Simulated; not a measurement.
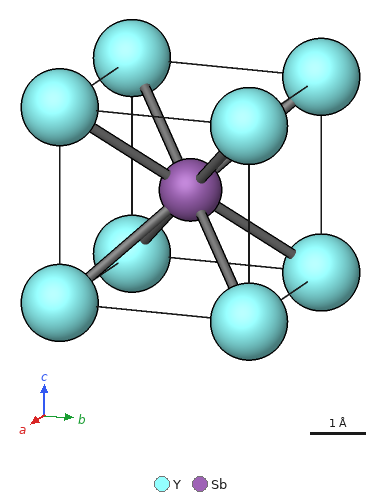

Lattice vibrations of crystalline YSb (a generated structure) at a fixed volume, space group Pm-3m (No. 221), at the zone centre. A ball-and-stick model of the cell of the calculation, seen slightly off an axis.

All numbers below come from an electronic-structure code, DFT PBE+D3(BJ), scalar-relativistic, plane waves, PAW. Set-up: plane-wave cutoff 420 eV; k-point mesh 12 × 12 × 12; occupations fermi dirac; smearing width 0.15 eV; no spin polarisation.

The frequencies depend somewhat on the k-mesh and the smearing.

> Which optical modes does it have, at what frequencies, and is it stable there?

The calculation's cell holds 2 atoms, so there are 3 optical modes, in 1 level. The optical modes span T₁u. No level is unstable.

```csv
level,symmetry,frequency (cm⁻¹),activity
1,T₁u,135,infrared-active
```

The crystal is a metal, so free carriers screen the infrared response.

The modes drawn as arrows (one member of each degenerate set):

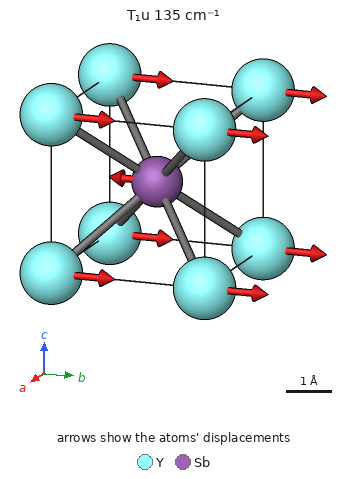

The PBE+D3(BJ) phonon run behind this took 44 s of wall time on one thread of Arm Neoverse V2, with a peak memory of 0.77 GiB. Launch command: `dft run input.yaml --threads 1 --pin off --max-ram 2560MiB --backend cpu --events-out ev --progress --plain --runs-dir out`. The host was shared with other jobs. The program was a development build.
